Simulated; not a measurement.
Geometry relaxation, with input and output: Tl

Tl (P6/mmm, 1 atom in the cell), computed with DFT, PBE, PAW with the program's default frozen-core files, scalar-relativistic, no spin polarisation.

Its volume is 0.58 times that of the source entry. It belongs to a series of runs on one base structure; here: shape and atoms relaxed at 0.58 of the volume.

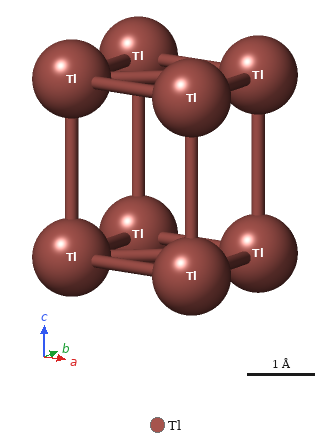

*The structure as given in the input (ball-and-stick view of the cell of the calculation, seen slightly off an axis). An atom can appear more than once, as a periodic image.*

Near neighbours in the periodic cell (some may lie outside the picture): Tl has 8 Tl at 2.71 to 2.85 Å.

## The input
```yaml
crystal:
  lattice:
    - [2.8542589794, 0.0, 0.0]
    - [-1.4271294897, 2.4718607851, 0.0]
    - [0.0, 0.0, 2.7142577324]
  atoms:
    - { symbol: Tl, position: [0.0, 0.0, 0.0] }
kpoints:
  mp_grid: { grid: [14, 14, 13] }
scf:
  occupations: { method: fermi_dirac, width: 0.1 }
hamiltonian:
  xc: pbe
  pseudopotentials: { kind: paw }
output:
  forces: true
  stress: true
  write_density: true
  write_potential: true
  elf: true
  volumetric_format: npy
relax:
  f_tol: 0.005
  max_steps: 30
  cell: { stress_tol: 0.38, fix: [volume] }
```

Machine: 1 thread of Arm Neoverse V1, 112 GiB of memory available, shared host.

Launch command:
```bash
dft run input.yaml --threads 1 --pin off --max-ram 2048MiB --backend cpu --events-out ev --progress --plain --runs-dir out
```

## Log
```
Engine: dft, aarch64-unknown-linux-gnu
Pseudopotentials: kind: paw
Pseudopotential: Tl, paw, valence charge 13, recommended cutoff 420 eV (normal), Tl.paw
Functional definition: PBE
  parameter kappa = 0.804
  parameter beta = 0.06672455060314922
  exchange = pbe_x(kappa = kappa, mu = beta*pi^2/3)
  correlation = pbe_c(beta = beta)
Crystal: 1 atoms, lattice volume = 19.150 Å³
Basis set: ecut = 420 eV, 393 PW (Γ), exchange–correlation on 40×40×40 points (8 copies of the dense FFT grid, shifted against one another)
Bands: 11, of which v1, the nominal top of the filled ones, is band 7 counted from 1 (6 counted from 0)
Symmetry: 24 space group operations
Space group: P6/mmm (ITA 191), of the structure as read, at distance tolerance 2.7e-5 Å
k-points: 168 of 2548
Non-local potential: Tl, projectors of the file, l = 0: 2, l = 1: 2, l = 2: 2, l = 3: 1
PAW form: soft (Blöchl's): semilocal exchange-correlation on the pseudo side does not see the compensation charge
PAW one-centre angular grid: Tl, 590 points (default); XC on 64 Gauss nodes
Initial density: superposition of atomic densities (neutral atoms: chi_scale 0, normalization atom), corrected by the library's trained network
Initial wavefunctions: pseudopotential atomic-orbital guess
Functional: x = pbe(κ = 0.804, μ = 0.2195149727645171), c = pbe(β = 0.06672455060314922)
SCF iter   1: F=—  HF=-11442.725776 eV  |F-HF|=—  |Δ(HF+E_count)|=         —  Δρ=3.25e-3  dr2=9.94e-4  ethr=1.77e-3  ⟨swp⟩=5.3  Hψ=11888  notcnv=0
preconditioner: auto → none  [metal: Δε(μ)=0.006 eV  Ē_g=20.597 eV  σ=0.100 eV  W_gap=0.01  n_scr=8 (ndim 8)  ℏωp=30.6 eV  f_vac=0.000  D(μ)=0.41/eV (n_scr^D=0)  sad-step TF]
SCF iter   2: F=—  HF=-11442.724999 eV  |F-HF|=—  |Δ(HF+E_count)|=   7.77e-4  Δρ=1.37e-3  dr2=1.24e-4  ethr=7.64e-6  ⟨swp⟩=2.3  Hψ=4047  notcnv=0
SCF iter   3: F=—  HF=-11442.724952 eV  |F-HF|=—  |Δ(HF+E_count)|=   4.71e-5  Δρ=6.59e-4  dr2=5.80e-5  ethr=9.55e-7  ⟨swp⟩=2.6  Hψ=2869  notcnv=0
SCF iter   4: F=—  HF=-11442.724933 eV  |F-HF|=—  |Δ(HF+E_count)|=   1.90e-5  Δρ=1.96e-4  dr2=7.48e-6  ethr=4.46e-7  ⟨swp⟩=2.0  Hψ=2848  notcnv=0
SCF iter   5: F=—  HF=-11442.724931 eV  |F-HF|=—  |Δ(HF+E_count)|=   2.55e-6  Δρ=7.14e-5  dr2=9.73e-7  ethr=5.75e-8  ⟨swp⟩=2.0  Hψ=2907  notcnv=0
SCF iter   6: F=—  HF=-11442.724930 eV  |F-HF|=—  |Δ(HF+E_count)|=   2.77e-7  Δρ=3.34e-5  dr2=2.24e-7  ethr=7.48e-9  ⟨swp⟩=2.0  Hψ=2702  notcnv=0
SCF iter   7: F=-11442.724930 eV  HF=-11442.724930 eV  |F-HF|=2.84e-8  |Δ(HF+E_count)|=   7.26e-8  Δρ=1.32e-5  dr2=3.59e-8  ethr=7.69e-10  ⟨swp⟩=7.0  Hψ=8866  notcnv=0
SCF 1 converged in 7 iterations: F = -11442.724930 eV  dr2 = 3.59e-8
  greatest PAW one-centre occupation: 0.960 electrons in one spin orbital (limit 2), on the Tl atom at site 0 (counted from 0), in its partial waves of l = 2
relax step   1: F+E_penalty+E_count = -11442.72493031 eV  Δ(F+E_penalty+E_count) = +0.000e0 eV  max|allowed force component| = 0.000e0 eV/Å  Δτ_max = 0.0000 Å  P = +55.693 GPa  Ω = 19.150 Å³  fix = [volume]  reactions: volume +55.693 GPa  (7 SCF iters, dr2 threshold 1.00e-7 eV, accepted)
Initial density: handed on by an earlier stage of this run
Initial wavefunctions: those handed on with the density
iter 1 solved again at ethr=6.95e-7 eV; its pass at ethr=3.10e-3 eV (dr2=9.04e-5 eV) is discarded
SCF iter   1: F=—  HF=-11442.724394 eV  |F-HF|=—  |Δ(HF+E_count)|=         —  Δρ=8.17e-4  dr2=7.10e-5  ethr=6.95e-7  ⟨swp⟩=2.2  Hψ=16076  notcnv=0
preconditioner: auto → none  [metal: Δε(μ)=0.031 eV  Ē_g=20.611 eV  σ=0.100 eV  W_gap=0.08  n_scr=8 (ndim 8)  ℏωp=30.6 eV  f_vac=0.000  D(μ)=0.37/eV (n_scr^D=0)]
SCF iter   2: F=—  HF=-11442.724398 eV  |F-HF|=—  |Δ(HF+E_count)|=   4.22e-6  Δρ=4.05e-4  dr2=1.36e-5  ethr=5.46e-7  ⟨swp⟩=1.0  Hψ=1848  notcnv=0
SCF iter   3: F=—  HF=-11442.724403 eV  |F-HF|=—  |Δ(HF+E_count)|=   4.57e-6  Δρ=4.89e-5  dr2=1.57e-7  ethr=1.04e-7  ⟨swp⟩=2.0  Hψ=2566  notcnv=0
SCF iter   4: F=-11442.724403 eV  HF=-11442.724403 eV  |F-HF|=8.94e-9  |Δ(HF+E_count)|=   8.43e-8  Δρ=9.44e-6  dr2=1.27e-8  ethr=7.69e-10  ⟨swp⟩=7.2  Hψ=9165  notcnv=0
SCF 2 converged in 4 iterations: F = -11442.724403 eV  dr2 = 1.27e-8
relax step   2: F+E_penalty+E_count = -11442.72440285 eV  Δ(F+E_penalty+E_count) = +5.275e-4 eV  max|allowed force component| = 0.000e0 eV/Å  Δτ_max = 0.0000 Å  P = +55.797 GPa  Ω = 19.150 Å³  energy of the carried Pulay correction = +2.006e-5 eV  fix = [volume]  (4 SCF iters, dr2 threshold 1.00e-7 eV, rejected (line search))
iter 1 solved again at ethr=1.78e-7 eV; its pass at ethr=3.10e-3 eV (dr2=2.31e-5 eV) is discarded
SCF iter   1: F=—  HF=-11442.726372 eV  |F-HF|=—  |Δ(HF+E_count)|=         —  Δρ=4.49e-4  dr2=2.26e-5  ethr=1.78e-7  ⟨swp⟩=2.9  Hψ=16265  notcnv=0
preconditioner: auto → none  [metal: Δε(μ)=0.030 eV  Ē_g=20.598 eV  σ=0.100 eV  W_gap=0.07  n_scr=8 (ndim 8)  ℏωp=30.6 eV  f_vac=0.000  D(μ)=0.40/eV (n_scr^D=0)]
SCF iter   2: F=—  HF=-11442.726372 eV  |F-HF|=—  |Δ(HF+E_count)|=   2.49e-7  Δρ=2.22e-4  dr2=4.14e-6  ethr=1.74e-7  ⟨swp⟩=1.0  Hψ=1848  notcnv=0
SCF iter   3: F=—  HF=-11442.726375 eV  |F-HF|=—  |Δ(HF+E_count)|=   3.47e-6  Δρ=2.98e-5  dr2=6.25e-8  ethr=3.19e-8  ⟨swp⟩=1.9  Hψ=2476  notcnv=0
SCF iter   4: F=—  HF=-11442.726377 eV  |F-HF|=—  |Δ(HF+E_count)|=   1.51e-6  Δρ=5.86e-6  dr2=4.71e-9  ethr=4.81e-10  ⟨swp⟩=2.0  Hψ=2907  notcnv=0
SCF iter   5: F=-11442.726377 eV  HF=-11442.726377 eV  |F-HF|=1.27e-11  |Δ(HF+E_count)|=   1.20e-9  Δρ=5.37e-7  dr2=1.57e-11  ethr=4.44e-12  ⟨swp⟩=6.1  Hψ=8053  notcnv=0
SCF 3 converged in 5 iterations: F = -11442.726377 eV  dr2 = 1.57e-11
relax step   3: F+E_penalty+E_count = -11442.72637682 eV  Δ(F+E_penalty+E_count) = -1.447e-3 eV  max|allowed force component| = 0.000e0 eV/Å  Δτ_max = 0.0000 Å  P = +55.700 GPa  Ω = 19.150 Å³  energy of the carried Pulay correction = +8.975e-6 eV  fix = [volume]  reactions: volume +55.700 GPa  (5 SCF iters, accepted)
Initial wavefunctions: pseudopotential atomic-orbital guess (no wavefunctions were taken with the density)
iter 1 solved again at ethr=1.09e-6 eV; its pass at ethr=3.10e-3 eV (dr2=1.41e-4 eV) is discarded
SCF iter   1: F=—  HF=-11442.726372 eV  |F-HF|=—  |Δ(HF+E_count)|=         —  Δρ=1.62e-5  dr2=5.63e-9  ethr=1.09e-6  ⟨swp⟩=2.2  Hψ=16085  notcnv=0
eigensolver tolerance schedule: the retry pair's looser diagonalisation over-reported the residual by 25125.28 of it (diagonalisation noise at an unbounded share of the residual, at the tolerance the schedule requests for it); recorded, not acted on — ethr = c·dr2/N_el stays at c = 1.0e-1
preconditioner: auto → none  [metal: Δε(μ)=0.028 eV  Ē_g=20.598 eV  σ=0.100 eV  W_gap=0.07  n_scr=8 (ndim 8)  ℏωp=30.6 eV  f_vac=0.000  D(μ)=0.40/eV (n_scr^D=0)]
SCF iter   2: F=—  HF=-11442.726369 eV  |F-HF|=—  |Δ(HF+E_count)|=   2.59e-6  Δρ=8.24e-6  dr2=1.39e-9  ethr=4.33e-11  ⟨swp⟩=3.3  Hψ=3812  notcnv=0
SCF iter   3: F=-11442.726369 eV  HF=-11442.726369 eV  |F-HF|=2.55e-11  |Δ(HF+E_count)|=   1.69e-8  Δρ=6.91e-7  dr2=7.37e-11  ethr=4.44e-12  ⟨swp⟩=7.2  Hψ=10008  notcnv=0
SCF 4 converged in 3 iterations: F = -11442.726369 eV  dr2 = 7.37e-11
relax step   4: F+E_penalty+E_count = -11442.72636946 eV  Δ(F+E_penalty+E_count) = +7.368e-6 eV  max|allowed force component| = 0.000e0 eV/Å  Δτ_max = 0.0000 Å  P = +55.700 GPa  Ω = 19.150 Å³  fix = [volume]  reactions: volume +55.700 GPa  stress off target by 1.01e-1 GPa on what of the cell is left free  SCF on the basis re-selected at this cell (its energy is not comparable with the rows above)  (3 SCF iters)
```

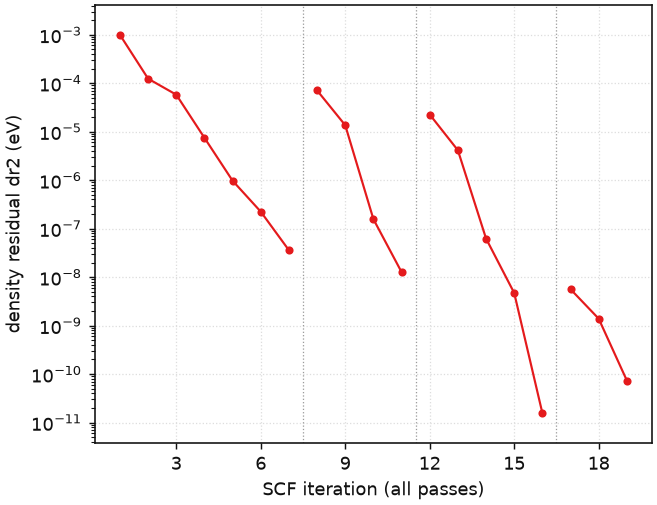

*Convergence of the self-consistent field: density residual dr2 against the SCF iteration. The dotted lines part the SCF passes of the relaxation: geometry steps, rejected trials and re-solves on a re-selected basis.*

The passes take 7, 4, 5 and 3 iterations.

```
basis re-selected at this cell: Δ(F+E_penalty+E_count) = +7.368e-6 eV, ΔP = +0.000 GPa vs the last step (what re-selecting the basis moved, of the pressure what is left beyond the Pulay correction that the steps carried, after the strain that the cell walked since its last selection, with what the two solves' SCF thresholds leave and, on support functions, any second-order correction that the steps lacked; it is no measure of the basis error at this ecutwfc). This SCF's stress stands 1.01e-1 GPa from its target on what of the cell is left free (relax.cell.stress_tol is 3.80e-1 GPa) and its largest allowed force component is 0.00e0 eV/Å (relax.f_tol is 5.00e-3 eV/Å): within both
SCF converged after 3 iterations
Free energy (F): -11442.726369 eV
Harris-Foulkes:  -11442.726369 eV  (|F-HF|=2.55e-11)
Internal energy: -11442.713351 eV  (E = F + TS)
E sigma→0 (E₀):  -11442.719860 eV
Entropy (-TS):   -0.013019 eV (-13.019 meV/atom)
Fermi energy:    17.750454 eV
--- Per-component energies (eV) ---
  E_band       = 87.888554
  E_kinetic    = 342.018488
  E_local      = -653.644795  (includes V_loc(G=0)·N_el)
  E_nonlocal   = 317.716836
  E_hartree    = 251.716009
  E_xc         = -233.816966
  E_vxc        = -146.564922  (∫ρ·V_xc dr)
  E_paw        = -10165.748526  (= ΣΔE_a)
  E_vpaw       = -275.068837  (= ΣTr[D̂ρ^β])
  E_aug_tail   = 0.000034  (compensation charges beyond the density's cutoff)
  E_ewald      = -1300.954430
  E_smearing   = -0.013019  (= −TS)
  E_closure    = -0.000000  (closes the sum)
  Σ components = -11442.726369   (vs F -11442.726369, Δ=0.00e0)
--- Forces (eV/Å), atoms counted from 1 ---
  atom   1  Tl     0.00000000     0.00000000     0.00000000
  max |Σ_I F_I| component: 2.05e-32 eV/Å
--- Stress (GPa, compression-positive) ---
       55.750789       0.000000       0.000000
       -0.000000      55.750789       0.000000
        0.000000       0.000000      55.599094
  P = ⅓ Tr σ = 55.7002 GPa (557.002 kbar)
--- Band table (eV; the first three rows and the last of 168) ---
  k-point 0: bands = ["3.2967", "3.9331", "4.7087", "4.7087", "6.2585", "6.2585", "26.4021", "28.8262", "30.2759", "30.2759", "32.3546"]
  k-point 1: bands = ["3.3721", "4.1001", "4.7188", "4.7188", "6.2011", "6.2011", "25.0943", "28.9265", "30.5514", "30.5514", "33.8316"]
  k-point 2: bands = ["3.5311", "4.6554", "4.7467", "4.7467", "6.0451", "6.0451", "22.6581", "29.2220", "31.3541", "31.3541", "35.7548"]
  k-point 167: bands = ["4.1767", "4.4156", "5.0278", "5.4761", "6.7775", "17.5281", "19.3619", "19.6974", "21.4892", "24.7243", "25.3600"]
--- Relaxed structure (3 steps of the walk, 2 accepted, 1 SCFs on fresh bases) ---
  F+E_penalty+E_count = -11442.72636946 eV   max|allowed force component| = 0.000e0 eV/Å   (the final SCF, on the basis selected at the relaxed cell)
  cell:  # Å, volume = 19.1500 Å³
    - [2.8632149494514216, 0.0, 0.0]
    - [-1.4316074747257108, 2.479616882720309, 0.0]
    - [0.0, 0.0, 2.6973042076523175]
  atoms:
    - { symbol: Tl, position: [0.0, 0.0, 0.0] }
```

## File rho_z.tsv
```
# z_ang	rho[e/angstrom^3]
# format = dft-planar-average/11
# lattice	2.863214949	0.000000000	0.000000000
# lattice	-1.431607475	2.479616883	0.000000000
# lattice	0.000000000	0.000000000	2.697304208
# sites	1
# site	81	0.000000000	0.000000000	0.000000000
0.000000	1.484487e0
0.134865	1.413130e0
0.269730	1.226725e0
0.404596	9.848638e-1
0.539461	7.421548e-1
0.674326	5.349568e-1
0.809191	3.808112e-1
0.944056	2.783188e-1
1.078922	2.158511e-1
1.213787	1.829889e-1
1.348652	1.729446e-1
1.483517	1.829889e-1
1.618383	2.158511e-1
1.753248	2.783188e-1
1.888113	3.808112e-1
2.022978	5.349568e-1
2.157843	7.421548e-1
2.292709	9.848638e-1
2.427574	1.226725e0
2.562439	1.413130e0
```

## File v_z.tsv
```
# z_ang	v_es[eV]	v_tot[eV]
# format = dft-planar-average/11
# xc	pbe
# density_cutoff_ev	1680
# datasets	Tl=:simpson_from_first_knot:soft
# lattice	2.863214949	0.000000000	0.000000000
# lattice	-1.431607475	2.479616883	0.000000000
# lattice	0.000000000	0.000000000	2.697304208
# sites	1
# site	81	0.000000000	0.000000000	0.000000000
0.000000	-1.873048e0	-1.807121e1
0.134865	-1.540218e0	-1.756395e1
0.269730	-4.849044e-1	-1.597451e1
0.404596	1.407181e0	-1.320444e1
0.539461	4.189977e0	-9.267696e0
0.674326	7.690092e0	-4.488386e0
0.809191	1.133451e1	3.778442e-1
0.944056	1.426992e1	4.333065e0
1.078922	1.605013e1	6.830770e0
1.213787	1.695147e1	8.012818e0
1.348652	1.724237e1	8.308459e0
1.483517	1.695147e1	8.012818e0
1.618383	1.605013e1	6.830770e0
1.753248	1.426992e1	4.333065e0
1.888113	1.133451e1	3.778442e-1
2.022978	7.690092e0	-4.488386e0
2.157843	4.189977e0	-9.267696e0
2.292709	1.407181e0	-1.320444e1
2.427574	-4.849044e-1	-1.597451e1
2.562439	-1.540218e0	-1.756395e1
```

## Trajectory as extended XYZ (Å, eV, eV/Å), 4 frames, from step=1 to step=4
```
1
Lattice="2.8543 0.0000 0.0000 -1.4271 2.4719 0.0000 0.0000 0.0000 2.7143" Properties=species:S:1:pos:R:3:forces:R:3 step=1 energy=-11442.72493 pressure_GPa=55.69
Tl    0.0000    0.0000    0.0000    0.0000   0.0000   0.0000
1
Lattice="2.8744 0.0000 0.0000 -1.4372 2.4893 0.0000 0.0000 0.0000 2.6764" Properties=species:S:1:pos:R:3:forces:R:3 step=2 energy=-11442.72440 pressure_GPa=55.80 accepted=F
Tl    0.0000    0.0000    0.0000    0.0000   0.0000   0.0000
1
Lattice="2.8632 0.0000 0.0000 -1.4316 2.4796 0.0000 0.0000 0.0000 2.6973" Properties=species:S:1:pos:R:3:forces:R:3 step=3 energy=-11442.72638 pressure_GPa=55.70
Tl    0.0000    0.0000    0.0000    0.0000   0.0000   0.0000
1
Lattice="2.8632 0.0000 0.0000 -1.4316 2.4796 0.0000 0.0000 0.0000 2.6973" Properties=species:S:1:pos:R:3:forces:R:3 step=4 energy=-11442.72637 pressure_GPa=55.70
Tl    0.0000    0.0000    0.0000    0.0000   0.0000   0.0000
```

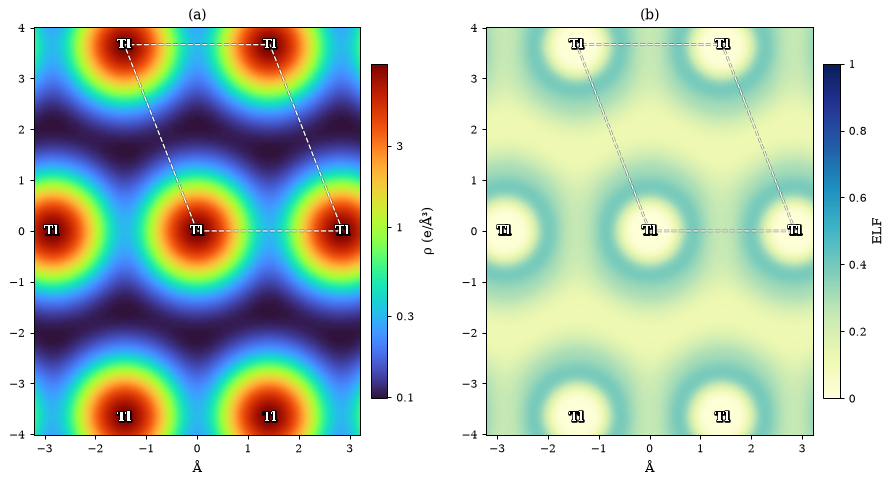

*(a) valence electron density; (b) electron localisation function on the (011) plane of the conventional cell.*

The section cuts through Tl sites. Tl–Tl (2.86 Å): ρ is about 0.31 e/Å³ halfway; the ELF is about 0.25 at the midpoint (no localised pair between them). Away from the nuclei the density in this plane falls to 0.1 e/Å³ at its lowest. The fields are those of the smooth PAW valence density.

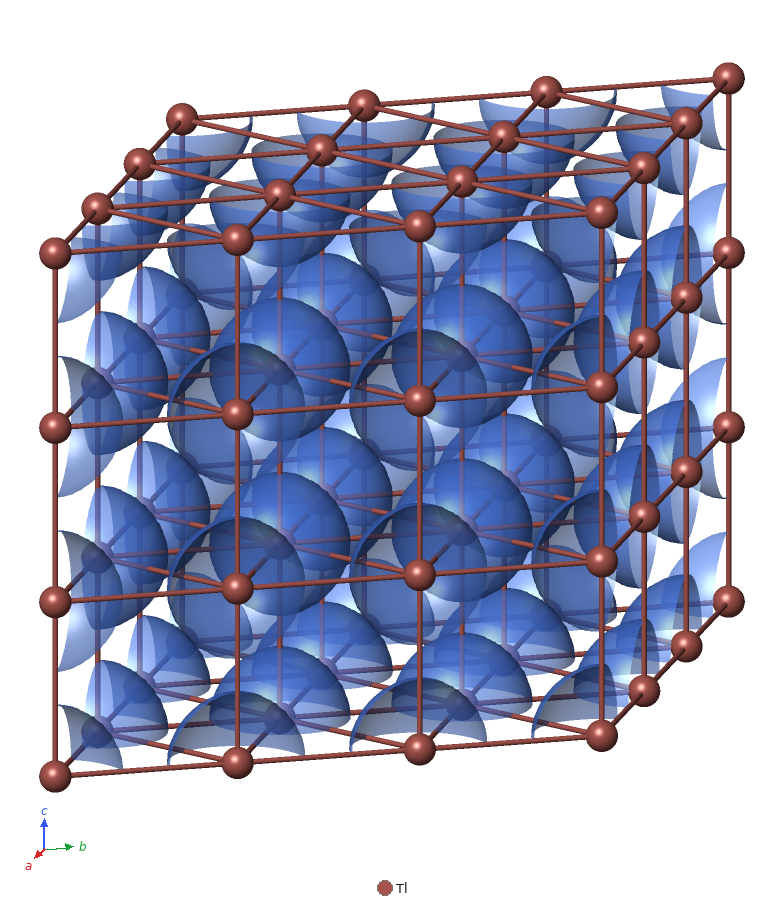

*Isosurface of the valence pseudo-density at 0.6 e/Å³ (blue), seen slightly off an axis. Sticks mark near contacts. The outline is the cell set on symmetry axes.*

At this value the density breaks into separate islands; it holds about 70 % of the electrons treated as valence (semicore included). It is pinched off along the Tl–Tl (2.70 Å) and Tl–Tl (2.86 Å) contacts. On the grid the lowest density along these lines, outside the cores, is 0.42 e/Å³ (Tl–Tl, 2.70 Å) and 0.31 e/Å³ (Tl–Tl, 2.86 Å).

## Key numbers

| quantity | value |
| --- | --- |
| outcome | converged |
| space group (tolerance 0.01 Å) | P6/mmm (191) |
| electrons treated | 13 |
| free energy | −11442.7264 eV |
| Fermi energy | 17.750 eV |
| pressure | 55.70 GPa |
| final volume | 19.15 Å³ |
| largest force (length of the vector) at the end | under 0.001 eV/Å |
| final cell | a = 2.863 Å, b = 2.863 Å, c = 2.697 Å, α = 90.00°, β = 90.00°, γ = 120.00° |
| wall time | 9.5 s |
| peak memory | 0.31 GiB |

Spin–orbit coupling is left out, which matters for Tl. The cell is under a pressure of 56 GPa at this level, so it is not at its volume of zero pressure.
